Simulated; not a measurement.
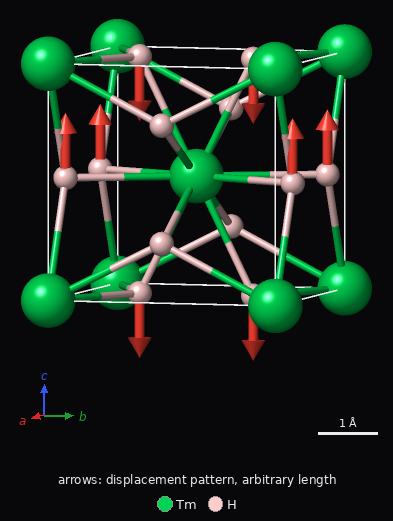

Lattice vibrations of a crystal of TmH₃ (a generated structure), space group Pm-3n (No. 223), at the zone centre. The optical levels lie at 130 (×3), 463 (×3), 836 (×3), 935 (×3), 973 (×3), 989 (×3), 1252, 1268 (×2) cm⁻¹. One mode is drawn. Displacements are drawn as red arrows; their common scale and sign are arbitrary. Style: ball-and-stick. Shown: the cell of the calculation, from a free direction.

All numbers below come from DFT PBE, scalar-relativistic, plane waves, PAW; 4f electrons in the core of a trivalent norm-conserving potential. Set-up: plane-wave cutoff 690 eV; k-point mesh 10 × 10 × 10; occupations fixed; no spin polarisation.

Frequencies are those without the non-analytic (LO–TO) term.

**Which of these frequencies is the drawn mode's?**

The level at 973 cm⁻¹. This is the T₂u mode (triply degenerate; one member of the set is drawn), optical level 5 of 8, counted from below, silent by symmetry (neither infrared- nor Raman-active). The Tm atoms stay at rest; atoms of one kind move against one another, with no net shift of their sublattice; it stretches short H–Tm bonds (2.26 Å).

The PBE phonon run behind this took 41 min of wall time on one thread of Intel Xeon at 2.5 GHz (Skylake/Cascade Lake), with a peak memory of 1.8 GiB. The command was `dft run input.yaml --threads 1 --pin off --max-ram 2560MiB --backend cpu --events-out ev --progress --plain --runs-dir out`. The host was shared, and the program was a development build.
